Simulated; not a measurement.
Consider InAs.

The calculation's input:

```
crystal:
  lattice:
    - [0.0, 3.0438898537, 3.0438898537]
    - [3.0438898537, 0.0, 3.0438898537]
    - [3.0438898537, 3.0438898537, 0.0]
  atoms:
    - { symbol: In, position: [0.0, 0.0, 0.0] }
    - { symbol: As, position: [0.25, 0.25, 0.25] }
basis:
  ecutwfc: 420
kpoints:
  mp_grid: { grid: [4, 4, 4] }
  band_path:
    path:
      - [0.0, 0.0, 0.0]
      - [-0.5, -0.5, 0.0]
      - [-0.375, -0.375, 0.25]
      - [-0.375, 0.0, 0.375]
      - [0.0, 0.0, 0.5]
      - [-0.5, -0.25, 0.25]
    npoints: 1
hamiltonian:
  xc: hse06
scf:
  occupations: { method: gaussian, width: 0.1 }
  n_extra_bands: 4
output:
  eigenvalues: true
  write_density: true
  write_potential: true
  elf: true
  volumetric_format: npy
```

Run with:

```sh
dft run input.yaml --threads 2 --pin off --max-ram 5120MiB --backend cpu --events-out ev --progress --plain --runs-dir out
```

Below, planes, directions and counts refer to the conventional cell (a = 6.09 Å, b = 6.09 Å, c = 6.09 Å, α = 90.00°, β = 90.00°, γ = 90.00°).

Space group F-43m; a generated structure, not necessarily the stable one.

All numbers below come from an electronic-structure code, DFT HSE06, scalar-relativistic, plane waves, PAW.

### What can the converged valence pseudo-density and electron localisation function tell about the bonding?

In–As (2.64 Å): the density is about 0.42 e/Å³ at the midpoint; the ELF peaks at about 0.80 between the atoms; localised, covalent bonding.

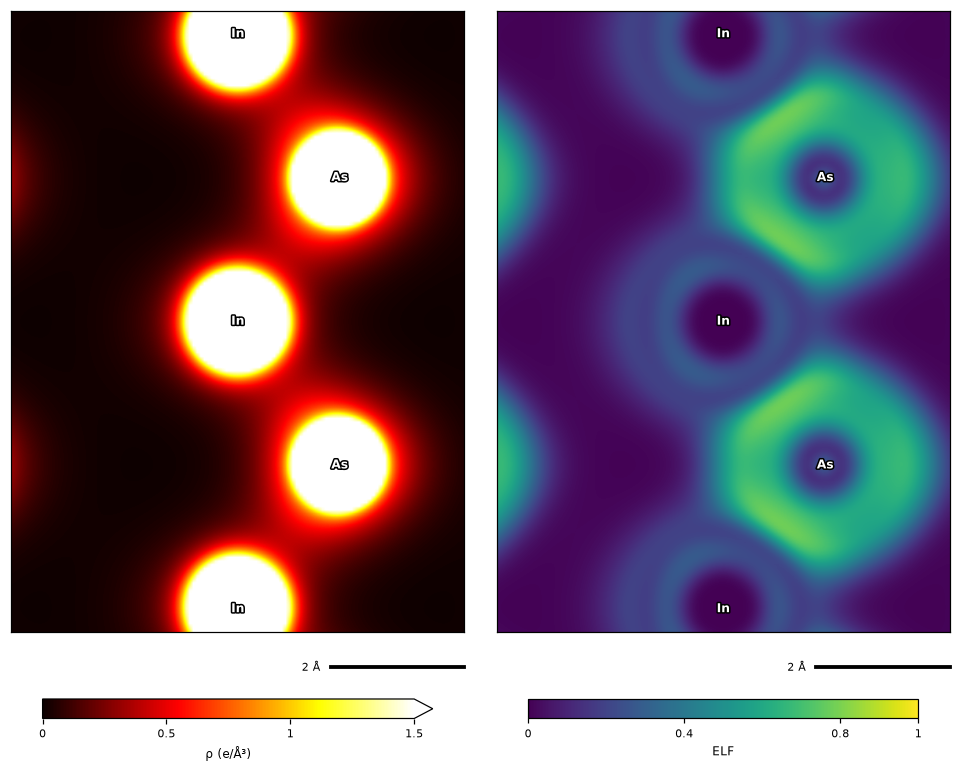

Computed valence pseudo-density and electron localisation function on the (101) plane of the conventional cell, in this order. 

In a PAW calculation such maps are meaningful between the atoms, not at the nuclei.

Run time: the run behind this (2 atoms in its input) took 24 s on 2 threads of Arm Neoverse V1. The host was shared, and the program was a development build.
